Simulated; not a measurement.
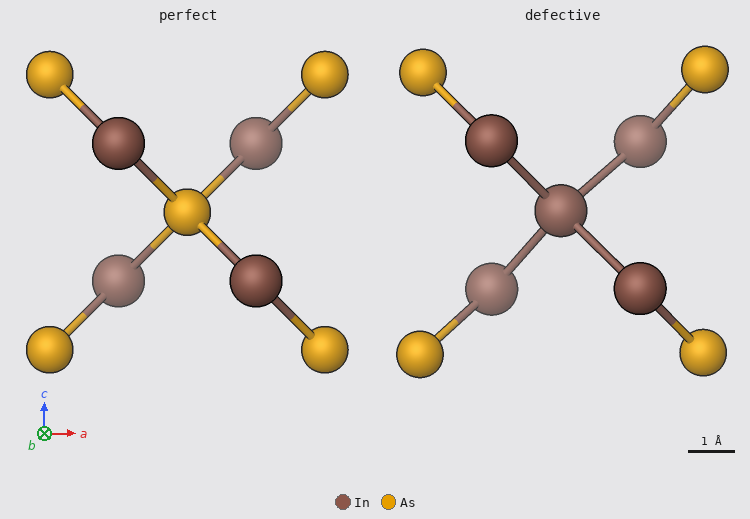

Left: perfect InAs. Right: the same region with one point defect, after relaxing the atoms in a supercell of 64 sites. Style: ball-and-stick. Shown: the atoms within 4.6 Å of one point, in a slice 3.4 Å thick across the line of sight, along the b axis.

The calculation used an electronic-structure code, DFT, PBEsol, PAW, plane waves. Set-up: plane-wave cutoff 420 eV; k-point mesh 1 × 1 × 1; mesh shifted by (0.25, 0.25, 0.25); no spin polarisation. Fermi-Dirac smearing of 0.01 eV. The axes drawn are those of the host's conventional cell.

Q: What kind of defect was made?

A: An arsenic atom is replaced by indium.

The charge state of the cell is 0.

Q: How does the lattice respond?

A: In the host the As atom has 4 In at 2.64 Å; the In atom ends with 4 In at 2.69 to 2.93 Å. Of the host's atoms, an indium atom moves furthest from its site, by 0.26 Å. The In atom itself moves 0.06 Å from where it was put.

The PBEsol relaxation behind this (64 atoms in its input) took 12 s on one NVIDIA GB200 GPU, with 8 threads of Arm Neoverse V2. The machine was shared, so the time is rough. The program was a development build.
